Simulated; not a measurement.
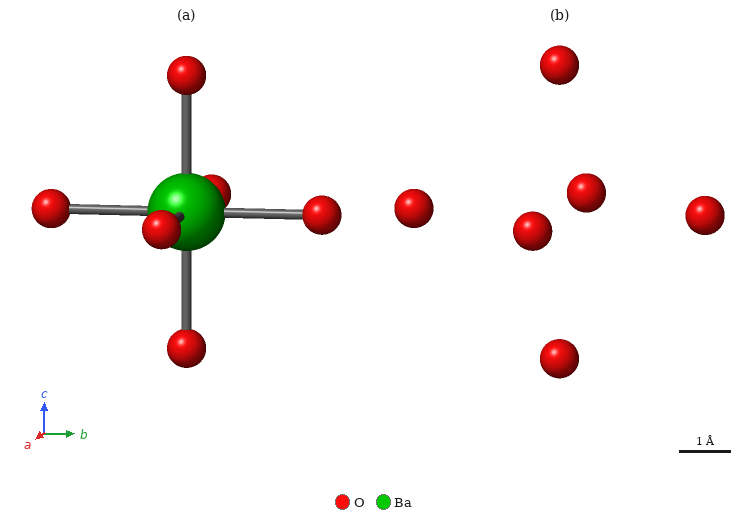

Left: perfect BaO. Right: the same region with one point defect, after relaxing the atoms in a supercell of 64 sites. Style: ball-and-stick. Shown: the atoms within 3.8 Å of one point, slightly off an axis.

These are results of an electronic-structure code, DFT, PBEsol, PAW, plane waves, not measurements. (plane-wave cutoff 420 eV; k-point mesh 1 × 1 × 1; mesh shifted by (0.25, 0.25, 0.25); no spin polarisation) Fermi-Dirac smearing of 0.01 eV. A uniform background neutralises the charged cell. The axes drawn are those of the host's conventional cell.

**What kind of defect was made?**

A barium atom is taken out (a vacancy).

The charge state of the cell is −2.

**What does the relaxation do around it?**

Around the empty Ba site the host had 6 O at 2.75 Å; after relaxation the nearest atoms are 6 O at 2.95 to 2.96 Å. Of the host's atoms, an oxygen atom moves furthest from its site, by 0.21 Å.

Limits of the set-up: the cell is charged, on a uniform background, and energies carry no finite-size correction.

Time and hardware: the PBEsol relaxation behind this (63 atoms in its input) took 6.1 s of wall time on one NVIDIA GB300 GPU, with 8 threads of Arm Neoverse V2. The machine was shared, so the time is rough. The program was a development build.
